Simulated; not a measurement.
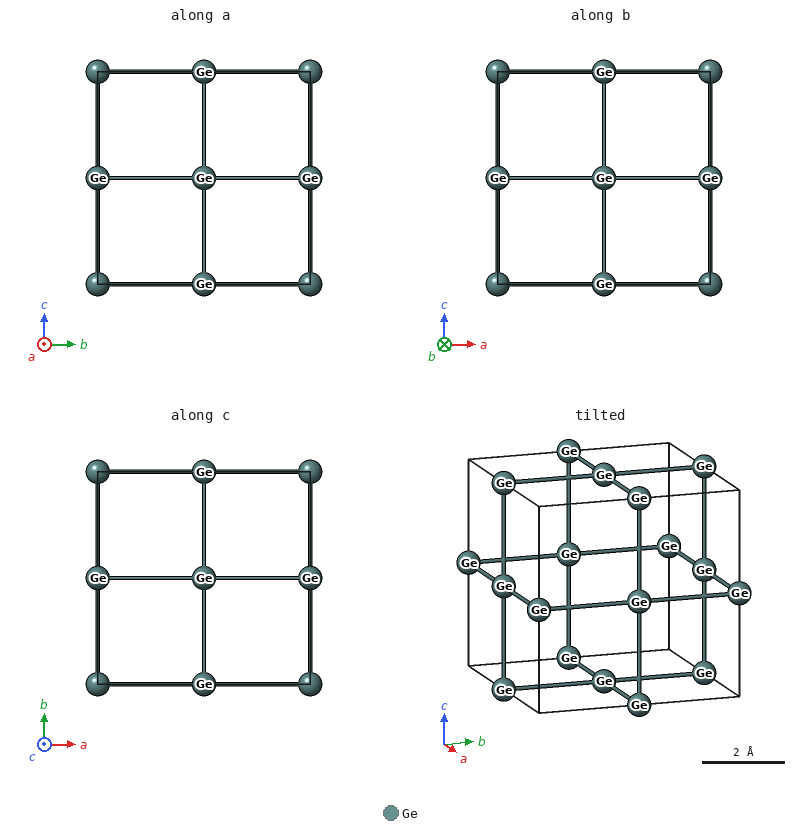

The crystal in a ball-and-stick representation, seen along the a axis, along the b axis, along the c axis and slightly off an axis. Thin lines show the conventional unit cell, with boundary atoms drawn in all their periodic places.

Lattice parameters: a = 5.239 Å, b = 5.239 Å, c = 5.239 Å, α = 90.00°, β = 90.00°, γ = 90.00°. Put a along x and b in the xy plane.

> Convert the drawing into a POSCAR file.

```
Ge
1.0
     5.239    0.000    0.000
     0.000    5.239    0.000
     0.000    0.000    5.239
Ge
6
Direct
  0.0000 0.5000 0.0000
  0.0000 0.0000 0.5000
  0.5000 0.0000 0.0000
  0.5000 0.0000 0.5000
  0.5000 0.5000 0.0000
  0.0000 0.5000 0.5000
```

Starting structure: a structure type filled with this element by a generator (whether the element takes this form wasn't checked). The final geometry of a relaxation with DFT PBE, scalar-relativistic, plane waves, PAW is shown.

Cost: the PBE cell relaxation behind this (3 atoms in its input) took 23 s of wall time on one thread of Arm Neoverse V2, with a peak memory of 0.46 GiB. The host was shared, so the time is rough. The program was a development build.
